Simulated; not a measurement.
# Thickness series of a CoSi2/ZnS/NiSi2 junction

Wanted: T(E), the conductance and its decay constant for CoSi2/ZnS/NiSi2. The lower electrode is CoSi2 fluorite(111), the upper one NiSi2 fluorite(111); the barrier is ZnS wurtzite(0001) (whole bilayers). In the first transport cell, after relaxation, the nearest pair of electrode and barrier is Si–S at 2.31 Å, along the normal, at the lower face and Si–Zn at 2.47 Å, along the normal, at the upper one. All share a net of side 3.82 Å, which strains the lower electrode by +0.8 %, the upper one by -0.5 % and the barrier by -0.8 %, against typed lattice constants near PBE's. The first steps treat the bulk electrodes alone.

Calculated with an electronic-structure code; PBE DFT, plane waves, PAW files, in the first sound run; inputs show where later runs differ.

## Step 1: Starting point

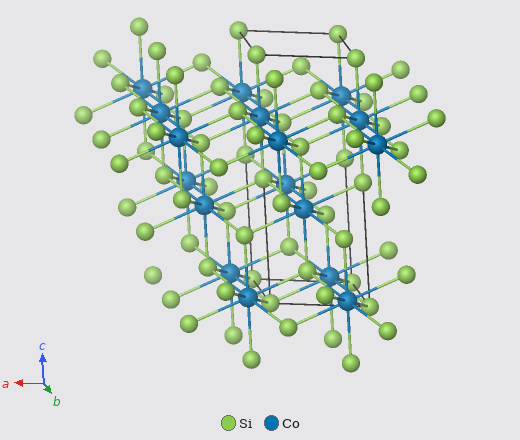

Start, viewed from a free direction; silicon green, cobalt blue. 2×2×1 cells are drawn. Bonds to atoms that aren't drawn are left out. Some periodic images of atoms are drawn too.

## Step 2: The strained electrode, electrode CoSi2 fluorite(111)

The electrode is held to the junction's net and relaxed along the normal; its spacing is used for the ideal lead layers.

Contents of input.yaml:

```yaml
crystal:
  lattice:
    - [3.82, 0.0, 0.0]
    - [-1.91, 3.3082170425, 0.0]
    - [0.0, 0.0, 9.2325113864]
  atoms:
    - { symbol: Si, position: [0.0, 0.0, 0.0] }
    - { symbol: Co, position: [0.3333333333, 0.6666666667, 0.0833333333] }
    - { symbol: Si, position: [0.6666666667, 0.3333333333, 0.1666666667] }
    - { symbol: Si, position: [0.3333333333, 0.6666666667, 0.3333333333] }
    - { symbol: Co, position: [0.6666666667, 0.3333333333, 0.4166666667] }
    - { symbol: Si, position: [0.0, 0.0, 0.5] }
    - { symbol: Si, position: [0.6666666667, 0.3333333333, 0.6666666667] }
    - { symbol: Co, position: [0.0, 0.0, 0.75] }
    - { symbol: Si, position: [0.3333333333, 0.6666666667, 0.8333333333] }
kpoints:
  mp_grid: { grid: [12, 12, 3] }
scf:
  occupations: { method: fermi_dirac, width: 0.1 }
  max_iter: 150
hamiltonian:
  xc: pbe
relax:
  f_tol: 0.01
  max_steps: 40
  cell: { fix: [a, b, angles] }
```

On the command line:

```console
dft run input.yaml --threads 8 --pin off --max-ram 24576MiB --backend cpu --events-out ev --progress --plain --runs-dir out
```

Numbers of over 12 decimals in the logs are rounded to 6 here.

What it wrote:

```text
Engine: dft, aarch64-unknown-linux-gnu
Pseudopotentials: kind: paw
Pseudopotential: Si, paw, valence charge 4, recommended cutoff 420 eV (normal), Si.paw
Pseudopotential: Co, paw, valence charge 17, recommended cutoff 420 eV (normal), Co.paw
Functional definition: PBE
  parameter kappa = 0.804
  parameter beta = 0.066725
  exchange = pbe_x(kappa = kappa, mu = beta*pi^2/3)
  correlation = pbe_c(beta = beta)
Crystal: 9 atoms, lattice volume = 116.675 Å³
Basis set: ecut = 420 eV, 2275 PW (Γ), exchange–correlation on 54×54×128 points (8 copies of the dense FFT grid, shifted against one another)
Bands: 47, of which v1, the nominal top of the filled ones, is band 38 counted from 1 (37 counted from 0)
Symmetry: 36 space group operations
Space group: R-3m (ITA 166), of the structure as read, at distance tolerance 4.9e-5 Å
k-points: 50 of 432
Non-local potential: Si, projectors of the file, l = 0: 2, l = 1: 2, l = 2: 2
Non-local potential: Co, projectors of the file, l = 0: 3, l = 1: 2, l = 2: 3, l = 3: 1
PAW form: soft (Blöchl's): semilocal exchange-correlation on the pseudo side does not see the compensation charge
PAW one-centre angular grid: Si, 110 points (default); XC on 64 Gauss nodes
PAW one-centre angular grid: Co, 590 points (default); XC on 64 Gauss nodes
Initial density: superposition of atomic densities (neutral atoms: chi_scale 0, normalization atom), corrected by the library's trained network
Initial wavefunctions: pseudopotential atomic-orbital guess
Functional: x = pbe(κ = 0.804, μ = 0.219515), c = pbe(β = 0.066725)
SCF iter   1: F=—  HF=-19197.581108 eV  |F-HF|=—  |Δ(HF+E_count)|=         —  Δρ=4.68e-3  dr2=2.72e-2  ethr=1.77e-3  ⟨swp⟩=7.4  Hψ=9907  notcnv=0  defer=5
preconditioner: auto → Kerker (q_TF=auto, 2.535 Å⁻¹)  [metal: Δε(μ)=0.011 eV  Ē_g=7.097 eV  σ=0.100 eV  W_gap=0.03  n_scr=36 (ndim 8)  ℏωp=24.6 eV  f_vac=0.003  D(μ)=2.91/eV (n_scr^D=24)]
SCF iter   2: F=—  HF=-19197.580861 eV  |F-HF|=—  |Δ(HF+E_count)|=   2.47e-4  Δρ=3.56e-3  dr2=1.71e-2  ethr=3.62e-5  ⟨swp⟩=1.9  Hψ=3362  notcnv=0  defer=6
SCF iter   3: F=—  HF=-19197.582479 eV  |F-HF|=—  |Δ(HF+E_count)|=   1.62e-3  Δρ=5.44e-3  dr2=2.28e-2  ethr=2.28e-5  ⟨swp⟩=2.0  Hψ=3294  notcnv=0  defer=10
SCF iter   4: F=—  HF=-19197.580897 eV  |F-HF|=—  |Δ(HF+E_count)|=   1.58e-3  Δρ=2.75e-3  dr2=6.03e-3  ethr=2.28e-5  ⟨swp⟩=1.0  Hψ=2298  notcnv=0  defer=9
SCF iter   5: F=—  HF=-19197.580503 eV  |F-HF|=—  |Δ(HF+E_count)|=   3.94e-4  Δρ=1.08e-3  dr2=9.46e-4  ethr=8.04e-6  ⟨swp⟩=1.0  Hψ=2298  notcnv=0  defer=9
SCF iter   6: F=—  HF=-19197.580445 eV  |F-HF|=—  |Δ(HF+E_count)|=   5.87e-5  Δρ=1.63e-4  dr2=2.38e-5  ethr=1.26e-6  ⟨swp⟩=2.0  Hψ=2679  notcnv=0  defer=8
SCF iter   7: F=—  HF=-19197.580403 eV  |F-HF|=—  |Δ(HF+E_count)|=   4.21e-5  Δρ=4.70e-5  dr2=2.03e-6  ethr=3.17e-8  ⟨swp⟩=2.1  Hψ=3350  notcnv=0  defer=8
SCF iter   8: F=—  HF=-19197.580403 eV  |F-HF|=—  |Δ(HF+E_count)|=  7.35e-10  Δρ=1.16e-5  dr2=1.12e-7  ethr=2.71e-9  ⟨swp⟩=2.2  Hψ=3377  notcnv=0  defer=8
SCF iter   9: F=-19197.580403 eV  HF=-19197.580403 eV  |F-HF|=2.39e-8  |Δ(HF+E_count)|=   7.65e-9  Δρ=5.91e-6  dr2=2.77e-8  ethr=1.33e-10  ⟨swp⟩=3.8  Hψ=6794  notcnv=0
SCF 1 converged in 9 iterations: F = -19197.580403 eV  dr2 = 2.77e-8
  greatest PAW one-centre occupation: 1.000 electrons in one spin orbital (limit 2), on the Co atom at site 7 (counted from 0), in its partial waves of l = 0
relax step   1: F+E_penalty+E_count = -19197.58040252 eV  Δ(F+E_penalty+E_count) = +0.000e0 eV  max|allowed force component| = 1.431e-1 eV/Å  Δτ_max = 0.0000 Å  P = -1.713 GPa  Ω = 116.675 Å³  fix = [a, b, alpha, beta, gamma]  reactions: a -2.986, b -2.986 GPa  (9 SCF iters, dr2 threshold 1.00e-7 eV, accepted)
Crystal: 9 atoms, lattice volume = 116.650 Å³
Initial density: handed on by an earlier stage of this run
Initial wavefunctions: those handed on with the density
iter 1 solved again at ethr=2.47e-7 eV; its pass at ethr=3.10e-3 eV (dr2=1.85e-4 eV) is discarded
SCF iter   1: F=—  HF=-19197.583794 eV  |F-HF|=—  |Δ(HF+E_count)|=         —  Δρ=4.05e-4  dr2=2.06e-4  ethr=2.47e-7  ⟨swp⟩=2.5  Hψ=9882  notcnv=0
preconditioner: auto → Kerker (q_TF=auto, 2.535 Å⁻¹)  [metal: Δε(μ)=0.003 eV  Ē_g=7.105 eV  σ=0.100 eV  W_gap=0.01  n_scr=36 (ndim 8)  ℏωp=24.6 eV  f_vac=0.000  D(μ)=2.88/eV (n_scr^D=24)]
SCF iter   2: F=—  HF=-19197.583712 eV  |F-HF|=—  |Δ(HF+E_count)|=   8.17e-5  Δρ=2.42e-4  dr2=7.79e-5  ethr=2.47e-7  ⟨swp⟩=1.0  Hψ=2351  notcnv=0
iter 3 did not close the SCF: its close was put off for the readings that it lacked (scf_convergence_deferred on its scf_iter line)
SCF iter   3: F=-19197.583688 eV  HF=-19197.583689 eV  |F-HF|=5.71e-7  |Δ(HF+E_count)|=   2.30e-5  Δρ=3.04e-5  dr2=8.77e-7  ethr=1.04e-7  ⟨swp⟩=2.0  Hψ=3488  notcnv=0
iter 4 did not close the SCF: its close was put off for the readings that it lacked (scf_convergence_deferred on its scf_iter line)
SCF iter   4: F=-19197.583689 eV  HF=-19197.583689 eV  |F-HF|=3.95e-8  |Δ(HF+E_count)|=   2.15e-7  Δρ=9.99e-6  dr2=7.60e-8  ethr=1.17e-9  ⟨swp⟩=2.0  Hψ=3578  notcnv=0
iter 5 did not close the SCF: its close was put off for the readings that it lacked (scf_convergence_deferred on its scf_iter line)
SCF iter   5: F=-19197.583689 eV  HF=-19197.583689 eV  |F-HF|=1.80e-9  |Δ(HF+E_count)|=  2.55e-11  Δρ=3.05e-6  dr2=5.50e-9  ethr=1.01e-10  ⟨swp⟩=2.3  Hψ=3331  notcnv=0
SCF iter   6: F=-19197.583689 eV  HF=-19197.583689 eV  |F-HF|=2.15e-10  |Δ(HF+E_count)|=  5.46e-11  Δρ=6.73e-7  dr2=5.49e-10  ethr=7.33e-12  ⟨swp⟩=1.0  Hψ=5634  notcnv=0
SCF 2 converged in 6 iterations: F = -19197.583689 eV  dr2 = 5.49e-10
relax step   2: F+E_penalty+E_count = -19197.58368874 eV  Δ(F+E_penalty+E_count) = -3.286e-3 eV  max|allowed force component| = 8.981e-2 eV/Å  Δτ_max = 0.0048 Å  P = -1.693 GPa  Ω = 116.650 Å³  energy of the carried Pulay correction = +1.068e-5 eV  fix = [a, b, alpha, beta, gamma]  reactions: a -2.793, b -2.793 GPa  (6 SCF iters, dr2 threshold 9.00e-7 eV, accepted)
Crystal: 9 atoms, lattice volume = 116.588 Å³
iter 1 solved again at ethr=6.80e-7 eV; its pass at ethr=3.10e-3 eV (dr2=5.10e-4 eV) is discarded
SCF iter   1: F=—  HF=-19197.586064 eV  |F-HF|=—  |Δ(HF+E_count)|=         —  Δρ=6.83e-4  dr2=5.66e-4  ethr=6.80e-7  ⟨swp⟩=2.5  Hψ=9995  notcnv=0
preconditioner: auto → Kerker (q_TF=auto, 2.535 Å⁻¹)  [metal: Δε(μ)=0.012 eV  Ē_g=7.106 eV  σ=0.100 eV  W_gap=0.03  n_scr=36 (ndim 8)  ℏωp=24.6 eV  f_vac=0.000  D(μ)=2.86/eV (n_scr^D=24)]
SCF iter   2: F=—  HF=-19197.585917 eV  |F-HF|=—  |Δ(HF+E_count)|=   1.47e-4  Δρ=4.08e-4  dr2=2.16e-4  ethr=6.80e-7  ⟨swp⟩=1.0  Hψ=2350  notcnv=0
SCF iter   3: F=—  HF=-19197.585855 eV  |F-HF|=—  |Δ(HF+E_count)|=   6.19e-5  Δρ=4.71e-5  dr2=2.20e-6  ethr=2.87e-7  ⟨swp⟩=2.0  Hψ=3494  notcnv=0
iter 4 did not close the SCF: its close was put off for the readings that it lacked (scf_convergence_deferred on its scf_iter line)
SCF iter   4: F=-19197.585854 eV  HF=-19197.585854 eV  |F-HF|=7.53e-8  |Δ(HF+E_count)|=   5.33e-7  Δρ=1.48e-5  dr2=1.78e-7  ethr=2.93e-9  ⟨swp⟩=2.0  Hψ=3592  notcnv=0
iter 5 did not close the SCF: its close was put off for the readings that it lacked (scf_convergence_deferred on its scf_iter line)
SCF iter   5: F=-19197.585854 eV  HF=-19197.585854 eV  |F-HF|=1.09e-8  |Δ(HF+E_count)|=   1.28e-8  Δρ=6.23e-6  dr2=2.72e-8  ethr=2.38e-10  ⟨swp⟩=2.3  Hψ=3350  notcnv=0
SCF iter   6: F=-19197.585854 eV  HF=-19197.585854 eV  |F-HF|=1.18e-9  |Δ(HF+E_count)|=   1.08e-9  Δρ=1.31e-6  dr2=2.79e-9  ethr=3.63e-11  ⟨swp⟩=2.0  Hψ=6905  notcnv=0
SCF 3 converged in 6 iterations: F = -19197.585854 eV  dr2 = 2.79e-9
relax step   3: F+E_penalty+E_count = -19197.58585434 eV  Δ(F+E_penalty+E_count) = -2.166e-3 eV  max|allowed force component| = 5.165e-4 eV/Å  Δτ_max = 0.0083 Å  P = -1.613 GPa  Ω = 116.588 Å³  energy of the carried Pulay correction = +3.763e-5 eV  fix = [a, b, alpha, beta, gamma]  reactions: a -2.441, b -2.441 GPa  (6 SCF iters, dr2 threshold 6.45e-7 eV, accepted)
Initial wavefunctions: pseudopotential atomic-orbital guess (no wavefunctions were taken with the density)
iter 1 solved again at ethr=4.44e-6 eV; its pass at ethr=3.10e-3 eV (dr2=3.33e-3 eV) is discarded
SCF iter   1: F=—  HF=-19197.585858 eV  |F-HF|=—  |Δ(HF+E_count)|=         —  Δρ=4.31e-6  dr2=5.12e-9  ethr=4.44e-6  ⟨swp⟩=2.9  Hψ=14624  notcnv=0
eigensolver tolerance schedule: the retry pair's looser diagonalisation over-reported the residual by 650931.84 of it (diagonalisation noise at an unbounded share of the residual, at the tolerance the schedule requests for it); recorded, not acted on — ethr = c·dr2/N_el stays at c = 1.0e-1
preconditioner: auto → Kerker (q_TF=auto, 2.535 Å⁻¹)  [metal: Δε(μ)=0.010 eV  Ē_g=7.106 eV  σ=0.100 eV  W_gap=0.03  n_scr=36 (ndim 8)  ℏωp=24.6 eV  f_vac=0.000  D(μ)=2.86/eV (n_scr^D=24)]
SCF iter   2: F=—  HF=-19197.585822 eV  |F-HF|=—  |Δ(HF+E_count)|=   3.62e-5  Δρ=1.48e-6  dr2=2.48e-9  ethr=6.82e-12  ⟨swp⟩=3.9  Hψ=7041  notcnv=0
SCF iter   3: F=—  HF=-19197.585822 eV  |F-HF|=—  |Δ(HF+E_count)|=  5.31e-10  Δρ=1.01e-6  dr2=1.46e-9  ethr=3.31e-12  ⟨swp⟩=1.0  Hψ=2350  notcnv=0
SCF iter   4: F=—  HF=-19197.585822 eV  |F-HF|=—  |Δ(HF+E_count)|=  5.46e-10  Δρ=5.30e-7  dr2=2.38e-10  ethr=1.94e-12  ⟨swp⟩=2.0  Hψ=2998  notcnv=0
iter 5 did not close the SCF: its close was put off for the readings that it lacked (scf_convergence_deferred on its scf_iter line)
SCF iter   5: F=-19197.585822 eV  HF=-19197.585822 eV  |F-HF|=3.64e-12  |Δ(HF+E_count)|=  5.82e-11  Δρ=2.50e-7  dr2=6.67e-11  ethr=1.00e-12  ⟨swp⟩=1.0  Hψ=2350  notcnv=0
iter 6 did not close the SCF: its close was put off for the readings that it lacked (scf_convergence_deferred on its scf_iter line)
SCF iter   6: F=-19197.585822 eV  HF=-19197.585822 eV  |F-HF|=7.28e-12  |Δ(HF+E_count)|=  2.18e-11  Δρ=1.43e-7  dr2=1.36e-11  ethr=1.00e-12  ⟨swp⟩=1.0  Hψ=2350  notcnv=0
iter 7 did not close the SCF: its close was put off for the readings that it lacked (scf_convergence_deferred on its scf_iter line)
SCF iter   7: F=-19197.585822 eV  HF=-19197.585822 eV  |F-HF|=0.00e0  |Δ(HF+E_count)|=  3.64e-12  Δρ=5.99e-8  dr2=2.56e-12  ethr=1.00e-12  ⟨swp⟩=1.0  Hψ=2350  notcnv=0
iter 8 did not close the SCF: its close was put off for the readings that it lacked (scf_convergence_deferred on its scf_iter line)
SCF iter   8: F=-19197.585822 eV  HF=-19197.585822 eV  |F-HF|=3.64e-12  |Δ(HF+E_count)|=  3.64e-12  Δρ=1.34e-8  dr2=1.39e-13  ethr=1.00e-12  ⟨swp⟩=1.0  Hψ=2350  notcnv=0
SCF iter   9: F=-19197.585822 eV  HF=-19197.585822 eV  |F-HF|=0.00e0  |Δ(HF+E_count)|=    0.00e0  Δρ=1.05e-9  dr2=6.37e-16  ethr=1.00e-12  ⟨swp⟩=1.1  Hψ=4906  notcnv=0
SCF 4 converged in 9 iterations: F = -19197.585822 eV  dr2 = 6.37e-16
relax step   4: F+E_penalty+E_count = -19197.58582162 eV  Δ(F+E_penalty+E_count) = +3.272e-5 eV  max|allowed force component| = 5.180e-4 eV/Å  Δτ_max = 0.0000 Å  P = -1.614 GPa  Ω = 116.588 Å³  fix = [a, b, alpha, beta, gamma]  reactions: a -2.441, b -2.441 GPa  stress off target by 4.21e-2 GPa on what of the cell is left free  SCF on the basis re-selected at this cell (its energy is not comparable with the rows above)  (9 SCF iters)
basis re-selected at this cell: Δ(F+E_penalty+E_count) = +3.272e-5 eV, ΔP = -0.001 GPa vs the last step (what re-selecting the basis moved, of the pressure what is left beyond the Pulay correction that the steps carried, after the strain that the cell walked since its last selection, with what the two solves' SCF thresholds leave and, on support functions, any second-order correction that the steps lacked; it is no m [...]
SCF converged after 9 iterations
Free energy (F): -19197.585822 eV
Harris-Foulkes:  -19197.585822 eV  (|F-HF|=0.00e0)
Internal energy: -19197.487353 eV  (E = F + TS)
E sigma→0 (E₀):  -19197.536587 eV
Entropy (-TS):   -0.098469 eV (-10.941 meV/atom)
Fermi energy:    12.687677 eV
--- Per-component energies (eV) ---
  E_band       = -864.123889
  E_kinetic    = 1639.680688
  E_local      = -12328.172104  (includes V_loc(G=0)·N_el)
  E_nonlocal   = 1503.368701
  E_hartree    = 5361.282182
  E_xc         = -821.219394
  E_vxc        = -914.324387  (∫ρ·V_xc dr)
  E_paw        = -7623.914452  (= ΣΔE_a)
  E_vpaw       = -1487.241468  (= ΣTr[D̂ρ^β])
  E_aug_tail   = 0.000317  (compensation charges beyond the density's cutoff)
  E_ewald      = -6928.513291
  E_smearing   = -0.098469  (= −TS)
  E_closure    = -0.000000  (closes the sum)
  Σ components = -19197.585822   (vs F -19197.585822, Δ=0.00e0)
--- Forces (eV/Å), atoms counted from 1 ---
  atom   1  Si     0.00000000    -0.00000000     0.00051797
  atom   2  Co    -0.00000000     0.00000000     0.00000000
  atom   3  Si     0.00000000     0.00000000    -0.00051797
  atom   4  Si     0.00000000    -0.00000000     0.00051797
  atom   5  Co    -0.00000000     0.00000000     0.00000000
  atom   6  Si    -0.00000000     0.00000000    -0.00051797
  atom   7  Si    -0.00000000    -0.00000000     0.00051797
  atom   8  Co    -0.00000000     0.00000000     0.00000000
  atom   9  Si     0.00000000     0.00000000    -0.00051797
  max |Σ_I F_I| component: 2.47e-17 eV/Å
--- Stress (GPa, compression-positive) ---
       -2.441349      -0.000000       0.000000
        0.000000      -2.441349      -0.000000
        0.000000      -0.000000       0.042051
  P = ⅓ Tr σ = -1.6135 GPa (-16.135 kbar)
--- Relaxed structure (3 steps of the walk, 3 accepted, 1 SCFs on fresh bases) ---
  F+E_penalty+E_count = -19197.58582162 eV   max|allowed force component| = 5.180e-4 eV/Å   (the final SCF, on the basis selected at the relaxed cell)
  cell:  # Å, volume = 116.5877 Å³
    - [3.820000, 0, 0]
    - [-1.910000, 3.308217, 0]
    - [0, 0, 9.225618]
  atoms:
    - { symbol: Si, position: [4.406454488270283e-19, 0, 0.00142218] }
    - { symbol: Co, position: [0.333333, 0.666667, 0.083333] }
    - { symbol: Si, position: [0.666667, 0.333333, 0.165244] }
    - { symbol: Si, position: [0.333333, 0.666667, 0.334756] }
    - { symbol: Co, position: [0.666667, 0.333333, 0.416667] }
    - { symbol: Si, position: [-4.406454488270284e-19, 0, 0.498578] }
    - { symbol: Si, position: [0.666667, 0.333333, 0.668089] }
    - { symbol: Co, position: [0, 0, 0.750000] }
    - { symbol: Si, position: [0.333333, 0.666667, 0.831911] }
```

Wall time 9.8 s (8 threads of Arm Neoverse V1, shared host); peak memory 0.73 GiB.

This run has no spin polarisation, although Co can carry a moment.

Relaxation path:

```
step  energy less that of the first step (eV)  largest force component (eV/Å)  pressure (GPa)  volume (Å³)
   1                                   0.0000                          0.1431           -1.71       116.67
   2                                  -0.0033                          0.0898           -1.69       116.65
   3                                  -0.0055                          0.0005           -1.61       116.59
  4*                                  -0.0054                          0.0005           -1.61       116.59
```

Relaxation steps marked * repeat the geometry before them on a plane-wave basis chosen anew for their cell, so energy and pressure can jump there.

Forces are held to the 36 operations that the run works with; a distortion that breaks them can't arise in this run.

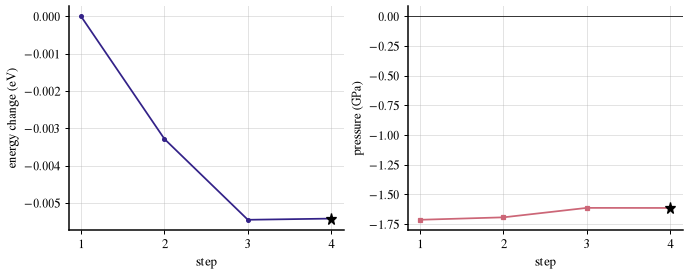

Energy and pressure along the relaxation. Stars mark steps on a basis chosen anew.

```
conventional cell, symmetrised  before  after  change
                         a (Å)   3.820  3.820  +0.0 %
                         b (Å)   3.820  3.820  +0.0 %
                         c (Å)   9.233  9.226  -0.1 %
              volume (Å³/atom)   12.96  12.95  -0.1 %
```

The atoms that moved most (Å, as changes of fractional coordinates times the final cell):

```
atom     dx     dy      dz  length
 Si7  0.000  0.000   0.013   0.013
 Si4  0.000  0.000   0.013   0.013
 Si6  0.000  0.000  -0.013   0.013
 Si3  0.000  0.000  -0.013   0.013
 Si1  0.000  0.000   0.013   0.013
 Si9  0.000  0.000  -0.013   0.013
```

Numbers from this step:

- free energy: -19197.5858 eV
- Fermi energy: 12.69 eV
- pressure: -1.614 GPa

The relaxation ends with a largest force component of 5.2e-4 eV/Å.

(Continued in part 2 of 5.)

[Logs are printed without paths, hosts, clocks, repeated set-up lines and the standing remarks that a program may print on its own settings, such as how far it seeks lower states.]

[Hosts, paths, dates, database ids (printed as entryN), source tags and the programs' standing remarks are cut or masked in the printed files.]
